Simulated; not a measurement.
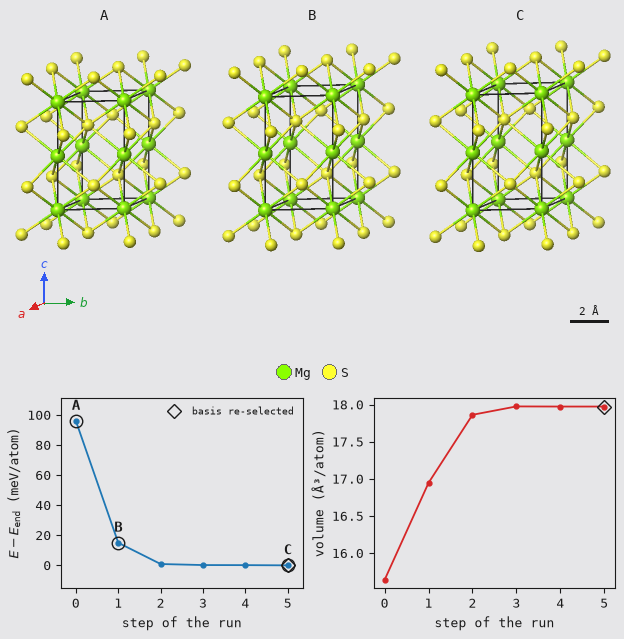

Frames of a relaxation of crystalline MgS (built on the NiAs type), marked on the history of the run. A ball-and-stick model of the cell of the calculation, seen slightly off an axis.

Level of theory: DFT, PBE, plane waves, PAW. Settings: plane-wave cutoff 420 eV; k-point mesh 12 × 12 × 4; occupations fermi dirac; smearing width 0.02 eV; no spin polarisation; cell and atoms relaxed; force threshold 0.005 eV/Å.

> Describe the path.

The atoms keep their places relative to the cell (all moves are under 0.005 Å). The volume changes by +14.9 %, with a = b 3.539 → 3.666 Å (+3.6 %), c 5.769 → 6.178 Å (+7.1 %). Near-neighbour distances that change, for instance: Mg–S 2.501 → 2.620 Å. The space group stays P6_3/mmc (No. 194). After 4 accepted moves (5 points after the start) the energy has fallen by 96.1 meV per atom. All forces vanish by symmetry, so only the cell relaxes. The pressure goes from 13.75 to 0.02 GPa. The SCF was repeated once at an unchanged geometry on a basis and grid sized afresh for the cell, which shifted the energy by 0.1 meV per atom at most. Cost: 5.3 s on 2 threads of Intel(R) Xeon(R) 6975P-C (Granite Rapids), with other jobs on the host, peak memory 0.44 GiB. Energy changes below include the shifts from bases selected anew. From step 0 to 1: volume +8.3 %, energy −81.1 meV per atom. From step 1 to 5: volume +6.1 %, energy −15.0 meV per atom.

| step | E − E(0), meV/atom | pressure, GPa | volume, Å³/atom | note |
| --- | --- | --- | --- | --- |
| 0 | 0.00 | 13.75 | 15.642 |  |
| 1 | -81.08 | 4.88 | 16.947 |  |
| 2 | -95.23 | 0.51 | 17.863 |  |
| 3 | -95.92 | -0.01 | 17.976 |  |
| 4 | -95.97 | 0.00 | 17.974 |  |
| 5 | -96.11 | 0.02 | 17.974 | same geometry, new basis |
